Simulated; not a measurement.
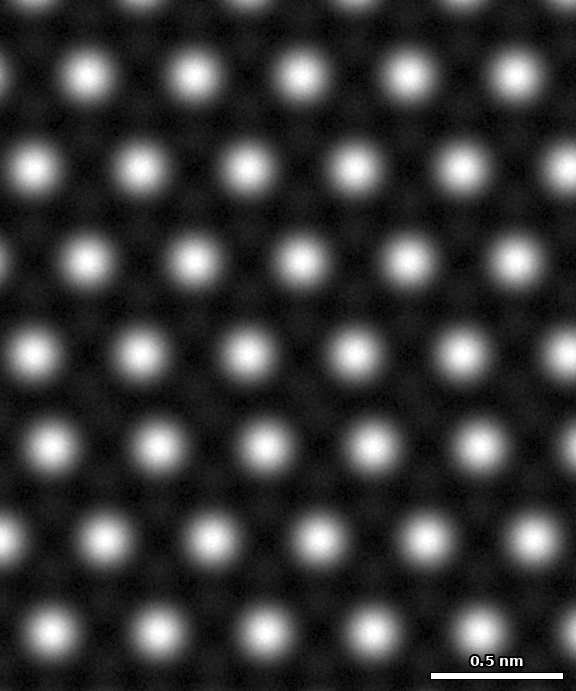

HAADF-like image of ThSi₂ (P6/mmm, No. 191) along [001]. Simulated incoherent Z contrast: every atom adds Z^1.7 spread by a probe of 1.30 Å full width; channelling and multiple scattering are left out. The probe carries 25 % of its weight in a tail 2.5 times as wide. The display is stretched by a gamma of 0.65; percentages refer to the linear signal. Shot noise was added.

One planar defect was built into the perfect crystal by geometry alone, without relaxation. Host structure: the geometry relaxed at fixed volume with the program, DFT PBEsol, scalar-relativistic, plane waves, PAW.

Find the planar defect and say what kind it is.

Answer. A planar fault (a stacking fault or antiphase boundary) runs horizontally about 15 Å below the top edge. The part above it is shifted along the boundary by 1/3 of the 4.09 Å repeat of the rows (1.4 Å to the right, the same as 2.7 Å to the left); both parts keep the same orientation.

A run of the PBEsol fixed-volume relaxation behind this (3 atoms in its input) needed 1.7 s on 4 threads of AMD EPYC 9B14 (Zen 4), with a peak memory of 0.48 GiB. The host was shared, so the time is rough. The program was a development build.
